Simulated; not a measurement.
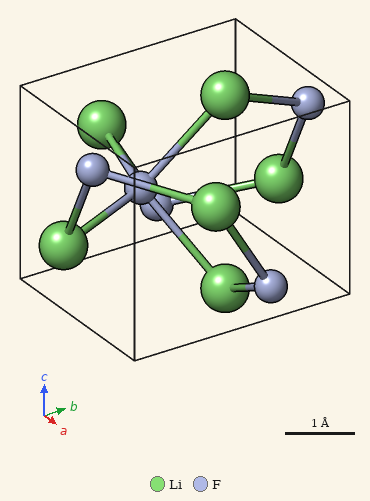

Phonons of a crystal of LiF (a generated structure), at the zone centre. A ball-and-stick model of the cell of the calculation, seen slightly off an axis.

The calculation used DFT PBE, scalar-relativistic, plane waves, PAW. Set-up: plane-wave cutoff 420 eV; k-point mesh 6 × 6 × 8; occupations fixed; no spin polarisation.

Frequencies are those without the non-analytic (LO–TO) term.

> List the optical modes.

The calculation's cell holds 6 atoms, so there are 15 optical modes, in 10 levels. The optical modes span 5E + 2A₁ + 3A₂. No level is unstable.

```json
{"level": "1", "symmetry": "E", "frequency (cm⁻¹)": "122", "activity": "infrared- and Raman-active"}
{"level": "2", "symmetry": "A₁", "frequency (cm⁻¹)": "248", "activity": "Raman-active"}
{"level": "3", "symmetry": "A₂", "frequency (cm⁻¹)": "301", "activity": "infrared-active"}
{"level": "4", "symmetry": "E", "frequency (cm⁻¹)": "307", "activity": "infrared- and Raman-active"}
{"level": "5", "symmetry": "E", "frequency (cm⁻¹)": "329", "activity": "infrared- and Raman-active"}
{"level": "6", "symmetry": "A₂", "frequency (cm⁻¹)": "370", "activity": "infrared-active"}
{"level": "7", "symmetry": "A₁", "frequency (cm⁻¹)": "395", "activity": "Raman-active"}
{"level": "8", "symmetry": "E", "frequency (cm⁻¹)": "413", "activity": "infrared- and Raman-active"}
{"level": "9", "symmetry": "E", "frequency (cm⁻¹)": "486", "activity": "infrared- and Raman-active"}
{"level": "10", "symmetry": "A₂", "frequency (cm⁻¹)": "510", "activity": "infrared-active"}
```

The displacement patterns (one member of each degenerate set), 6 of the levels:

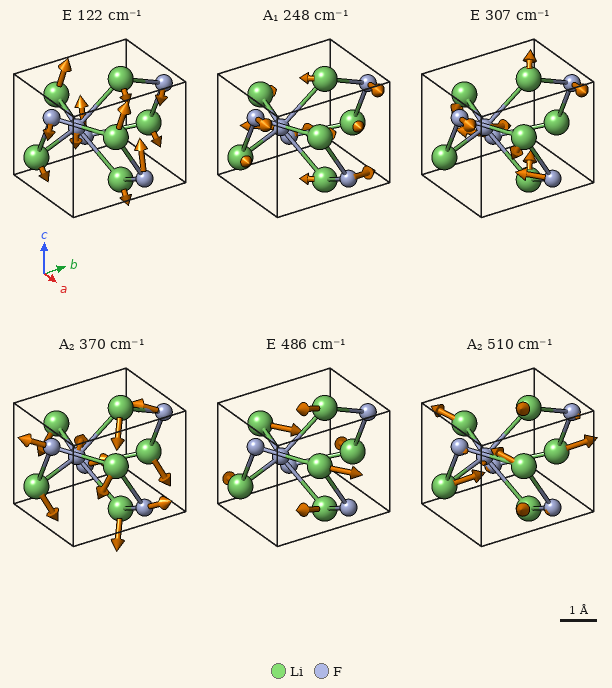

The PBE phonon run behind this took 18 min of wall time on one thread of Arm Neoverse V2, with a peak memory of 1 GiB. Command: `dft run input.yaml --threads 1 --pin off --max-ram 2560MiB --backend cpu --events-out ev --progress --plain --runs-dir out`. The host was shared, and the program was a development build.
